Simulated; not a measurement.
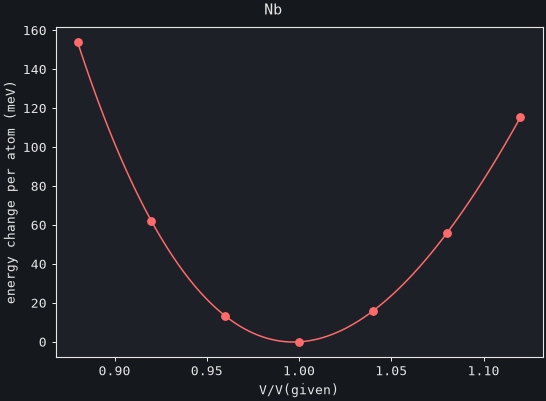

The plot gives the computed energy change per atom against V/V(given) for Nb, space group Fm-3m (No. 225).

Starting cell:
```yaml
crystal:
  lattice:
    - [0.00000, 2.13641, 2.13641]
    - [2.13641, 0.00000, 2.13641]
    - [2.13641, 2.13641, 0.00000]
  atoms:
    - { symbol: Nb, position: [0.00000, 0.00000, 0.00000] }
```

Method: plane-wave DFT, scalar-relativistic PAW made under PBE with cores redone for the functional, no dispersion; the given relaxed cell is scaled uniformly, energy at zero smearing counts from the unscaled cell, pressure at the given Fermi-Dirac smearing is positive in compression. Level: BLYP, no spin polarisation.

wave cutoff 420 eV; smearing width 0.1 eV; k mesh 14×14×14.

V(given) is 19.50 Å³/atom.

This calculation gives: equilibrium volume 19.44 Å³/atom and bulk modulus 151 GPa.

Now the level changes from BLYP to RPBE, each curve being scaled from that level's own relaxed cell. The second calculation uses k mesh 21×21×21. Predict the effect.

The equilibrium volume falls from 19.44 to 19.09 Å³/atom (−1.8 %) and the bulk modulus rises from 151 to 156 GPa (+3.3 %).

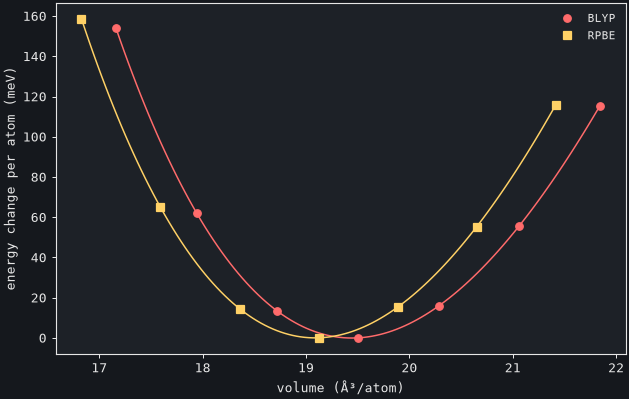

The two results together.

V0 and the bulk modulus come from third-order Birch–Murnaghan fits.

Wall-clock times: BLYP equation of state (7 runs), 0.88 to 1.4 s each; RPBE equation of state (7 runs), 1.6 to 2.6 s each. They ran on 2 threads (processor not recorded). Each time covers all that its run computed. The program was a development build.
